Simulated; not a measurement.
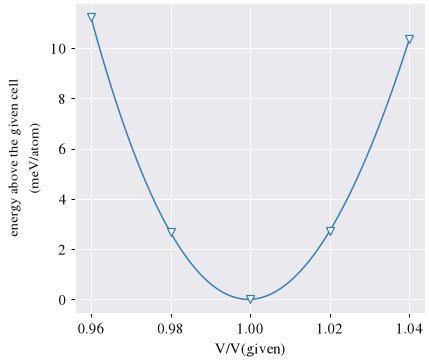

The figure shows the energy above the given cell against V/V(given) for Zr₃Al, space group Pm-3m (No. 221) (cell built by us, not taken from a database).

Cell as given: a = 4.330 Å, b = 4.330 Å, c = 4.330 Å, α = 90.00°, β = 90.00°, γ = 90.00°; 4 atoms.

How it was computed, with an electronic-structure code: plane-wave density functional theory, PAW datasets, Gaussian smearing 0.05 eV: equation of state, the given cell scaled in volume with shape and atoms relaxed at each volume (as far as symmetry leaves them free); third-order Birch-Murnaghan fit. Level: PBEsol, no spin polarisation.

```
     setting     value
     PAW set    soft_2
 wave cutoff    420 eV
      k mesh     8×8×8
symmetry use  detected
```

V(given) is 20.29 Å³/atom.

This calculation gives: equilibrium volume 20.28 Å³/atom and bulk modulus 106 GPa.

Now Al is replaced by Si on all its sites, which gives Zr₃Si in the same structure. What happens?

The equilibrium volume falls from 20.28 to 19.29 Å³/atom (−4.9 %) and the bulk modulus rises from 106 to 120 GPa (+13 %).

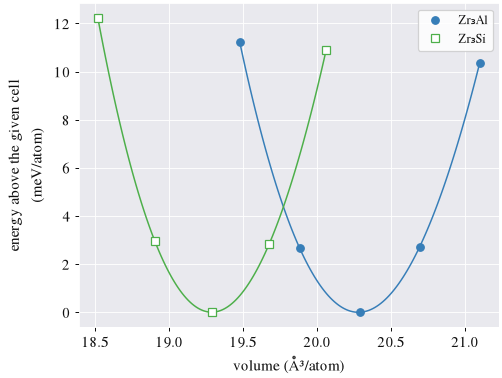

The two results together.

V0 and the bulk modulus come from third-order Birch–Murnaghan fits.

Time and hardware: 10 of the runs behind this (PBEsol single point; inputs of 4 atoms) took 1.9 to 6.6 s of wall time each (median 2.2 s), on 4 threads (processor not recorded). The program was a development build.
